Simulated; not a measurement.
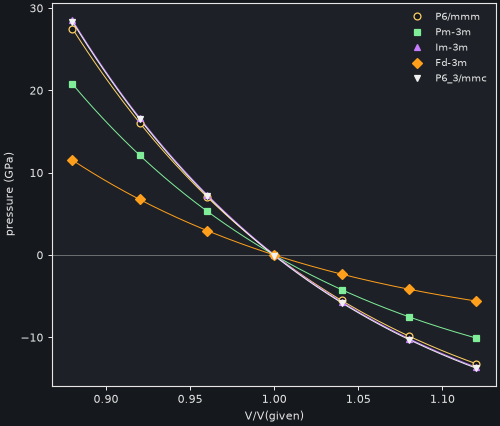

The plot gives the computed pressure against V/V(given), with one curve for each structure, for Cu.

Computed with an electronic-structure code: plane-wave DFT, scalar-relativistic PAW made under PBE with cores redone for the functional, no dispersion; the given relaxed cell is scaled uniformly, energy at zero smearing counts from the unscaled cell, pressure at the given Fermi-Dirac smearing is positive in compression. Level: r2SCAN, no spin polarisation.

- wave cutoff: 500 eV
- smearing width: 0.1 eV

Settings that differ: P6/mmm: k mesh 10×10×14; Pm-3m: k mesh 15×15×15; Im-3m: k mesh 17×17×17; Fd-3m: k mesh 12×12×12; P6_3/mmc: k mesh 16×16×9; V(given) differs: P6/mmm 11.64 Å³/atom, Pm-3m 13.30 Å³/atom, Im-3m 11.48 Å³/atom, Fd-3m 18.08 Å³/atom, P6_3/mmc 11.46 Å³/atom.

For P6/mmm: how does the pressure vary with V/V(given)?

It falls from 27.50 GPa at V/V(given) 0.88 to −13.21 GPa at 1.12, and changes sign near 1.00.

For Pm-3m: what does the pressure do across the range?

It falls from 20.77 GPa at V/V(given) 0.88 to −10.09 GPa at 1.12, and changes sign near 1.00.

For Im-3m: how does the pressure vary with V/V(given)?

It falls from 28.52 GPa at V/V(given) 0.88 to −13.64 GPa at 1.12, and changes sign near 1.00.

For Fd-3m: read off the course of the pressure.

It falls from 11.52 GPa at V/V(given) 0.88 to −5.60 GPa at 1.12, and changes sign near 1.00.

Timing: 35 timed runs behind this (r2SCAN equation of state) took 3.6 to 31 s of wall time each (median 12 s), on one thread of Intel Xeon Platinum 8259CL (Skylake/Cascade Lake). Launch command: `dft run input.yaml --threads 1 --pin off --max-ram 3584MiB --backend cpu --events-out ev --progress --plain --runs-dir out`. The hosts were shared, so the times are rough. The program was a development build.
